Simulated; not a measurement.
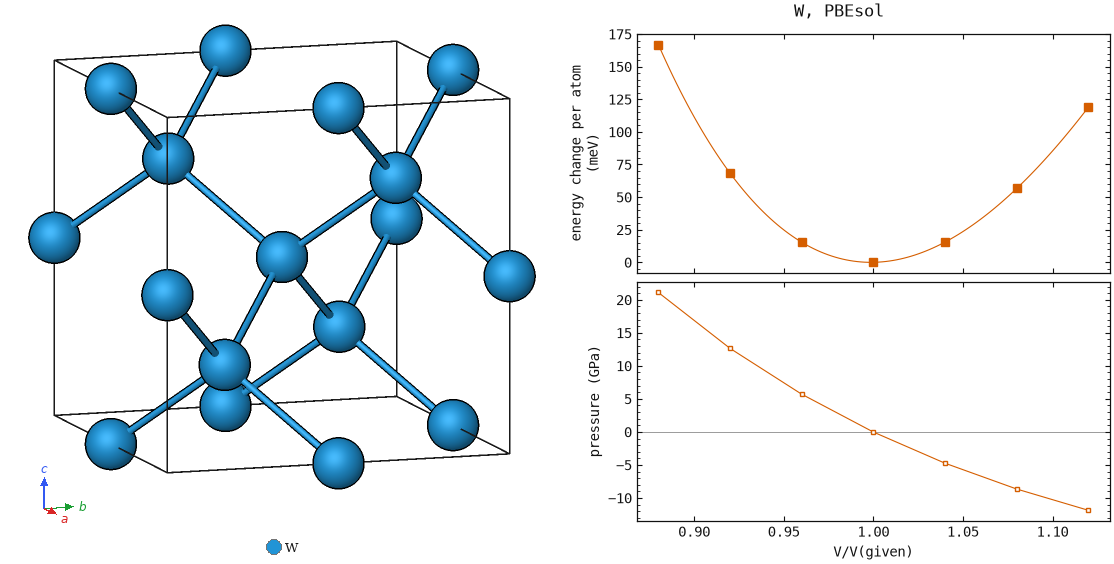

Figure. Energy change per atom and pressure against V/V(given) for W, space group Fd-3m (No. 227). The conventional cell is drawn beside the plot.

V(given) is 23.87 Å³/atom.

A third-order Birch–Murnaghan fit gives V0 = 23.84 Å³/atom, B0 = 130 GPa and B′ = 3.8. The energy change per atom is 167 meV at V/V(given) 0.88 and 119 meV at 1.12; the lowest computed point is at V/V(given) 1.00 (0 meV). The pressure falls from 21.11 GPa at V/V(given) 0.88 to −11.87 GPa at 1.12, and changes sign near 1.00.

How it was computed, with an electronic-structure code: plane-wave DFT, scalar-relativistic PAW made under PBE with cores redone for the functional, no dispersion; the given relaxed cell is scaled uniformly, energy at zero smearing counts from the unscaled cell, pressure at the given Fermi-Dirac smearing is positive in compression. Level: PBEsol, no spin polarisation.

| setting | value |
| --- | --- |
| wave cutoff | 420 eV |
| smearing width | 0.1 eV |
| k mesh | 11×11×11 |

Cell as given: a = 4.072 Å, b = 4.072 Å, c = 4.072 Å, α = 60.00°, β = 60.00°, γ = 60.00°; 2 atoms.

One of the inputs:
```
crystal:
  lattice:
    - [0.0, 2.8403351671, 2.8403351671]
    - [2.8403351671, 0.0, 2.8403351671]
    - [2.8403351671, 2.8403351671, 0.0]
  atoms:
    - { symbol: W, position: [0.125, 0.125, 0.125] }
    - { symbol: W, position: [0.875, 0.875, 0.875] }
hamiltonian:
  xc: pbesol
  pseudopotentials:
    kind: paw
    paw:
      W: "pseudopotentials/W.paw"
basis:
  ecutwfc: 420
  fft_grid_basis: typed
kpoints:
  mp_grid: { grid: [11, 11, 11], shift: [0, 0, 0] }
magnetization:
  spin_polarized: false
scf:
  occupations: { method: fermi_dirac, width: 0.1 }
  lower_state_search: "off"
output:
  stress: true
  write_density: true
  write_potential: true
  elf: true
  volumetric_format: npy
```

Cost: 7 timed runs behind this (PBEsol equation of state; inputs of 2 atoms) took 1.1 to 1.6 s of wall time each (median 1.3 s), on 2 threads (processor not recorded). The program was a development build.
